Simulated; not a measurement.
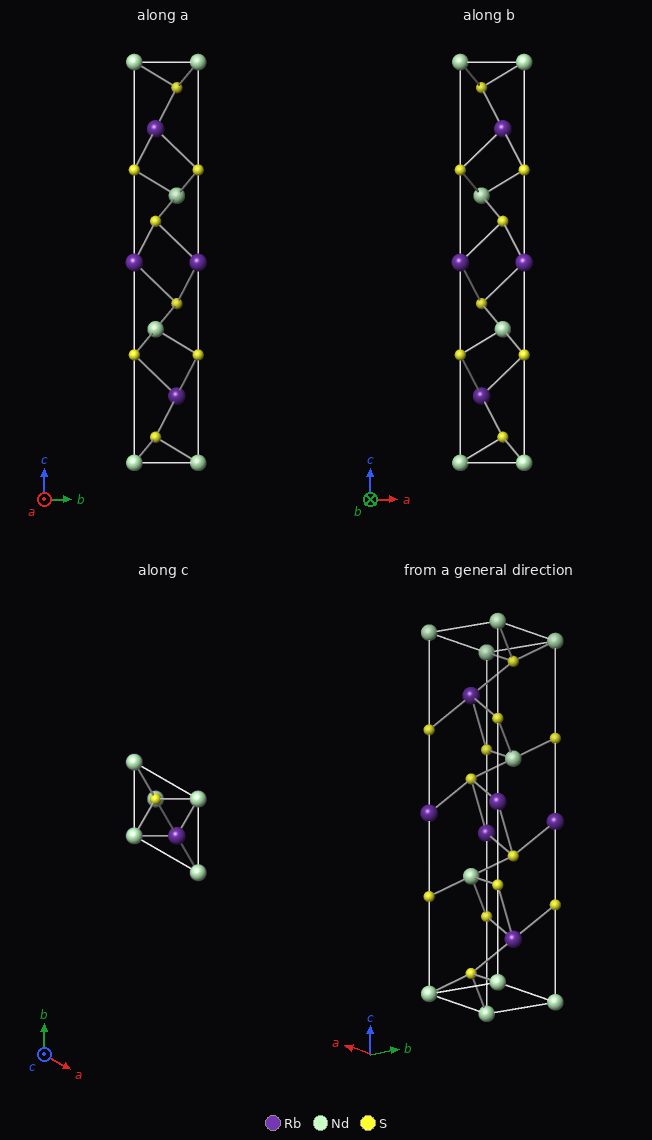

Crystal structure, ball-and-stick style, seen along the a axis, along the b axis, along the c axis and from a general direction. One conventional unit cell is framed, with atoms on its boundary repeated.

Treated as bonds: Nd–S up to 3.62 Å, Rb–S up to 4.23 Å (cut-off distances).

Read off the composition.

Answer. RbNdS2. The cell holds 3 Rb, 3 Nd, 6 S, counting shared atoms by their share.

To which lattice type does it belong?

Answer. Rhombohedral (trigonal R) lattice; the crystal system is trigonal.

Which of the 230 space groups is it?

Answer. R-3m (No. 166), with Rb on 3b, Nd on 3a and S on 6c.

To which structure type does it belong?

Answer. Α-NaFeO₂ type.

It goes back to a structure type known for this compound. It was relaxed at fixed volume with DFT PBE, scalar-relativistic, plane waves, PAW.

Cost: the PBE fixed-volume relaxation behind this (4 atoms in its input) took 3.5 min on 2 threads (processor not recorded). Command: `dft run input.yaml --threads 2 --pin off --max-ram 2662MiB --backend cpu --events-out ev --progress --plain --runs-dir out`. The program was a development build.
